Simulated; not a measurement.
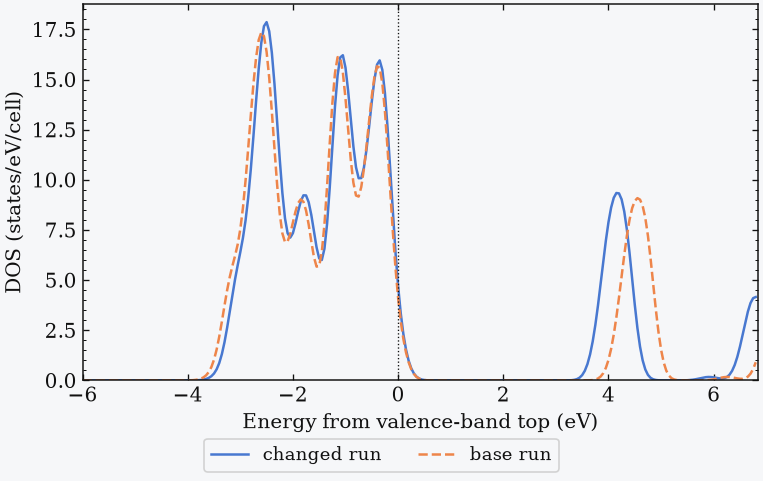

Densities of states of two runs on K2ZrCl6, space group Fm-3m (No. 225), 9 atoms in the cell, each from its own valence-band top, built from the levels of each run's k mesh with Gaussians 0.4 eV wide, which blur the band edges.

Input of the base run:

```
crystal:
  lattice:
    - [0.0, 4.889181, 4.889181]
    - [4.889181, 0.0, 4.889181]
    - [4.889181, 4.889181, 0.0]
  atoms:
    - { symbol: K, position: [0.25, 0.25, 0.25] }
    - { symbol: K, position: [0.75, 0.75, 0.75] }
    - { symbol: Zr, position: [0.0, 0.0, 0.0] }
    - { symbol: Cl, position: [0.757, 0.243, 0.243] }
    - { symbol: Cl, position: [0.243, 0.757, 0.243] }
    - { symbol: Cl, position: [0.243, 0.757, 0.757] }
    - { symbol: Cl, position: [0.757, 0.243, 0.757] }
    - { symbol: Cl, position: [0.243, 0.243, 0.757] }
    - { symbol: Cl, position: [0.757, 0.757, 0.243] }
  symmetry: { tolerance: 0.0003 }
kpoints:
  mp_grid: { grid: [3, 3, 3], shift: [0, 0, 0] }
magnetization:
  spin_polarized: false
scf:
  occupations: { method: gaussian, width: 0.2175 }
hamiltonian:
  pseudopotentials: { kind: paw }
  xc: r2scan
basis:
  ecutwfc: 500
output:
  forces: true
  stress: true
  eigenvalues: true
```

Launched with:
```bash
dft run input.yaml --threads 1 --pin off --max-ram 2560MiB --backend cpu --events-out ev --progress --plain --runs-dir out
```

The second run changes hamiltonian.xc from r2scan to rpbe.

### What does the change do to the electronic structure?

The base run has a gap of 4.20 eV on its mesh; the changed run has a gap of 3.83 eV on its mesh.

On the base run: The structure was built from a prototype or by substitution, so it need not be a known phase. The atoms aren't at rest in this cell (largest force 1.4 eV/Å), so the relaxed material can differ.

Run times: of two timed runs behind this (inputs of 9 atoms), the shorter took 4.5 s of wall time and the longer 11 s, on one thread (processor not recorded). The program was a development build.
